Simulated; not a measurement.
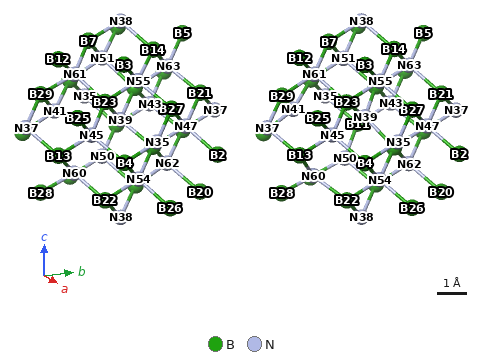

Two geometries of a defect cell of composition B$_{31}$N$_{32}$ (cell charge +1), drawn at one scale. One is the start of a relaxation, the other its converged end. Style: ball-and-stick. Shown: the atoms within 4.2 Å of the atom that moves most (axes of the cell of the calculation (origin shifted)), slightly off an axis.

Method: DFT, PBEsol, PAW, plane waves. Settings: plane-wave cutoff 420 eV; k-point mesh 1 × 1 × 1; mesh shifted by (0.25, 0.25, 0.25); collinear spin; atoms relaxed in a fixed cell; force threshold 0.03 eV/Å; at most 80 steps.

Q: Which of the two is the end point?

A: The right one is the relaxed one. After 3 geometry steps the energy has fallen by 2.049 eV per cell of the calculation. Largest force component: 3.2 eV/Å at the start, 0.013 eV/Å at the end. The atom that moves furthest is an N atom (0.19 Å along [1 1 1]). By element the largest moves are N 0.19 Å, B 0.07 Å. The cell stays as it was. Near-neighbour distances that change, for instance: B–N 1.616 → 1.517 Å, B–N 1.583 → 1.515 Å, B–N 1.491 → 1.552 Å, B–N 1.503 → 1.560 Å. Among the angles between lasting bonds that change: N–B–N 111.3° → 102.8°, N–B–N 110.4° → 102.8°, B–N–B 108.0° → 114.8°.

Limits of the set-up: the periodic images lie only 7.2 Å apart, so the values are limited by the cell's size; the cell is charged, on a uniform background, and energies carry no finite-size correction.

The PBEsol relaxation behind this (63 atoms in its input) took 31 s of wall time on 7 threads of Arm Neoverse V2. The command was `dft run in.yaml --threads 7 --pin off --max-ram 13300MiB --runs-dir r --events-out ev --progress --plain`. The host was shared with other jobs. The program was a development build.
